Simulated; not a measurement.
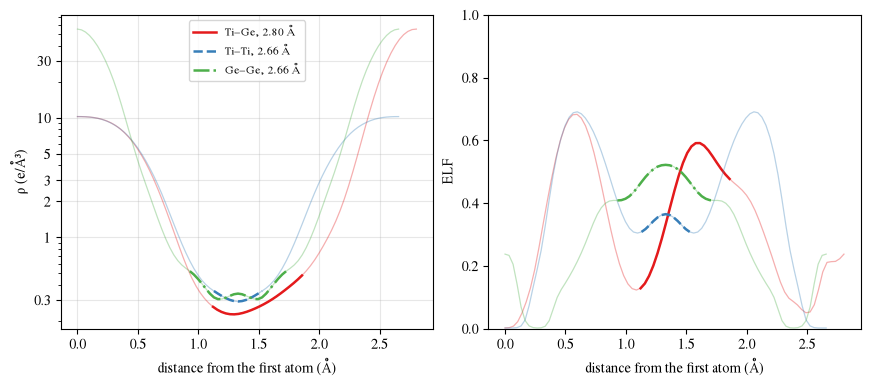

Figure. TiGe₂. Valence electron density and ELF along straight lines between neighbouring atoms. Thin, pale parts lie inside the atomic spheres.

Space group P6/mmm; a structure generated by program, which may or may not match a known phase; computed without spin polarisation.

All numbers below come from an electronic-structure code, DFT PBE, scalar-relativistic, plane waves, PAW.

Core electrons are frozen (PAW), and the valence fields are smoothed inside the atomic spheres.

```xyz
3
Lattice="4.8566 0.0000 0.0000 -2.4283 4.2060 0.0000 0.0000 0.0000 2.6567" Properties=species:S:1:pos:R:3 pbc="T T T"
Ti    0.0000    0.0000    1.3283
Ge    0.0000    2.8040    1.3283
Ge    2.4283    1.4020    1.3283
```

What can be read from the curves?

Answer. Ti–Ge (2.80 Å): the density is about 0.24 e/Å³ at the midpoint; the ELF is about 0.45 at the midpoint.
Ti–Ti (2.66 Å): ρ at the midpoint is about 0.29 e/Å³; the ELF is about 0.35 at the midpoint.
Ge–Ge (2.66 Å): ρ at the midpoint is about 0.34 e/Å³, with its minimum of 0.3 e/Å³ about 1.2 Å from Ge; the ELF reaches about 0.50 near the midpoint.

Run time: the PBE single point behind this (3 atoms in its input) took 47 s of wall time on one thread of Arm Neoverse V1, with a peak memory of 0.56 GiB. Command: `dft run input.yaml --threads 1 --pin off --max-ram 2048MiB --backend cpu --events-out ev --progress --plain --runs-dir out`. The host was shared with other jobs. The program was a development build.
